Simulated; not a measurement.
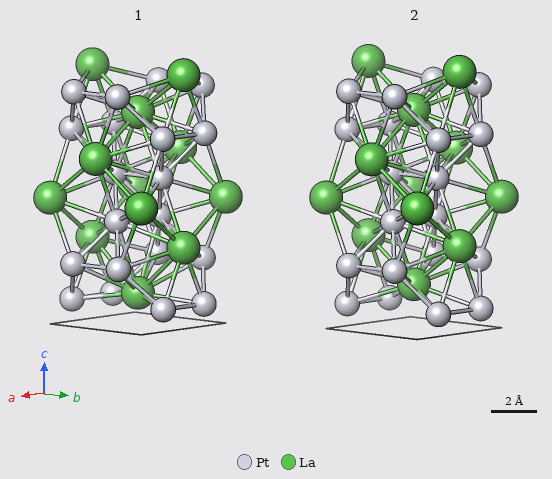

Two geometries of a slab of composition LaPt2 (cut from the Fd-3m phase), drawn at one scale. One is the start of a relaxation, the other its converged end. Style: ball-and-stick. Shown: the cell of the calculation, outlined in the plane, without the vacuum (origin shifted), from a free direction.

Theory: DFT PBE, scalar-relativistic, plane waves, PAW. Set-up: plane-wave cutoff 420 eV; k-point mesh 6 × 6 × 1; occupations gaussian; smearing width 0.1 eV; no spin polarisation; dipole correction; atoms relaxed in a fixed cell; force threshold 0.02 eV/Å; at most 60 steps.

Question: Which geometry has the lower energy?

Answer: Structure 1 is the relaxed one. The slab is the (1 0 0) face of LaPt2. After 4 geometry steps the energy has fallen by 0.615 eV per cell of the calculation. The largest force component goes from 1.2 to 0.01 eV/Å. The atom that moves furthest relative to the layer's centre is a La atom (0.38 Å along the normal (−c)). Largest moves by element: La 0.38 Å, Pt 0.22 Å. The cell stays as it was. Near-neighbour distances that change, for instance: La–Pt 3.260 → 3.636 Å, La–Pt 3.260 → 2.983 Å, La–La 3.405 → 3.593 Å, La–Pt 3.260 → 3.079 Å. Cost: 9.1 min on 4 threads of Arm Neoverse V1, on a shared host, peak memory 3.5 GiB.
